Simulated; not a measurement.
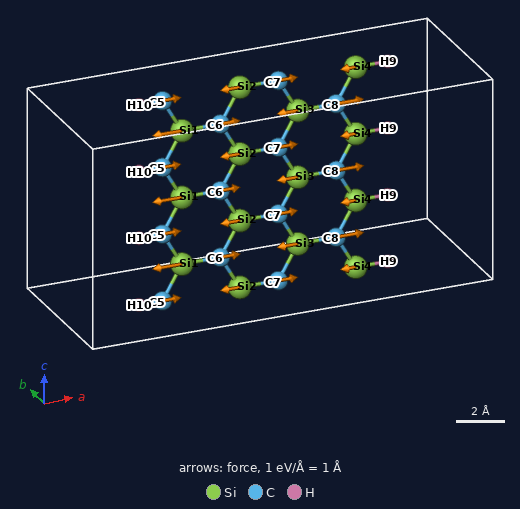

Starting geometry of a wire of composition Si2HC2 with the computed forces as orange arrows. The picture is a ball-and-stick view of the 3 repeat of the cell, with the vacuum cut short, seen from a free direction.

Case: zigzag ribbon, 4 formula units a period, edges capped with H.

The calculation used DFT PBE, scalar-relativistic, plane waves, PAW. Set-up: plane-wave cutoff 420 eV; k-point mesh 1 × 1 × 17; occupations gaussian; smearing width 0.05 eV; no spin polarisation; cell relaxed at fixed a, b, alpha, beta, gamma; force threshold 0.02 eV/Å; at most 45 steps.

Question: Is this structure relaxed? If not, where do the atoms go?

Answer: It isn't relaxed: the largest force vector, on Si1, is 1.39 eV/Å. The final displacements follow the starting forces only in part (cosine between the two patterns 0.67). The atom that moves furthest relative to the structure's centre is C5 (0.044 Å). By element the largest moves are C 0.044 Å, H 0.042 Å, Si 0.037 Å. Along the periodic axis the drawn cell goes c 9.290 → 9.336 Å (+0.5 %). Near-neighbour distances that change, for instance: Si3–C8 1.788 → 1.826 Å, Si1–C6 1.788 → 1.822 Å, Si1–C5 1.788 → 1.765 Å, Si2–C6 1.788 → 1.776 Å. Among the angles between lasting bonds that change: Si1–C5–Si1 120.0° → 123.6°, C5–Si1–C5 120.0° → 123.6°, C8–Si4–C8 120.0° → 123.0°. After 3 accepted moves (4 points after the start) the energy has fallen by 83.9 meV per cell of the calculation. The largest force component goes from 1.4 to 0.016 eV/Å. At 1 point the geometry stayed and the basis and grid were re-selected for the new cell (energy shift of 0.9 meV per cell of the calculation at most each time). Cost: 14 s on 4 threads of AMD EPYC 9R45 96-Core Processor (Zen 5), with other jobs on the host, peak memory 0.95 GiB.
